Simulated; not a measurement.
Given this structure, the geometry relaxed with DFT, PBE, plane waves (420 eV) with PAW, scalar-relativistic; the starting structure was generated, so it need not be a known form of this composition, written in its standard cell:

```
Cd
1.0
     2.99439    0.00000    0.00000
     0.00000    2.99439    0.00000
     0.00000    0.00000    2.99439
Cd
1
Direct
  0.00000 0.00000 0.00000
```

### Predict the [111] zone-axis pattern (200 kV, kinematic, B = 1 Å²).

The spots form a hexagonal net with both shortest vectors at d = 2.12 Å, 60.0° apart. They are -1 1 0 and -1 0 1. The pattern has symmetry 6mm. No reflection of this zone is absent.

Strongest reflections with d > 0.80 Å, one of each family (|F|² from tabulated Gaussian fits of the electron scattering factors, times a small damping for the curvature of the Ewald sphere):

| hkl | d (Å) | I (strongest = 100) |
| --- | --- | --- |
| 1 0 -1 | 2.117 | 100 |
| 2 -1 -1 | 1.222 | 28 |
| 2 0 -2 | 1.059 | 18 |
| 3 -1 -2 | 0.800 | 6 |

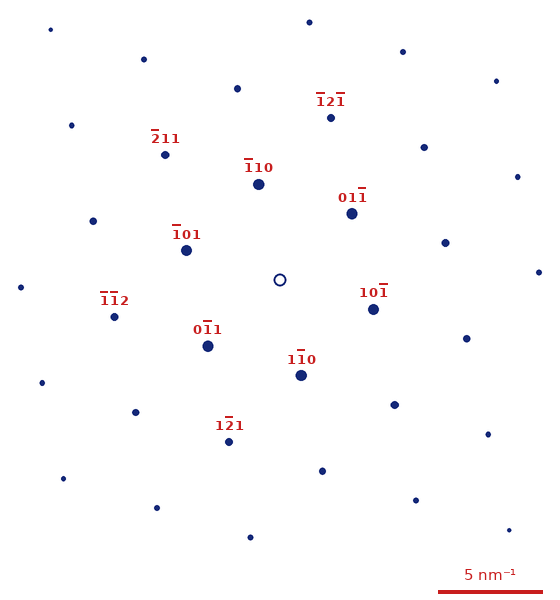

Calculated pattern, seen from the source side with [111] pointing towards the source.

The PBE relaxation behind this needed 8 s of wall time on one thread (processor not recorded). The program was a development build.
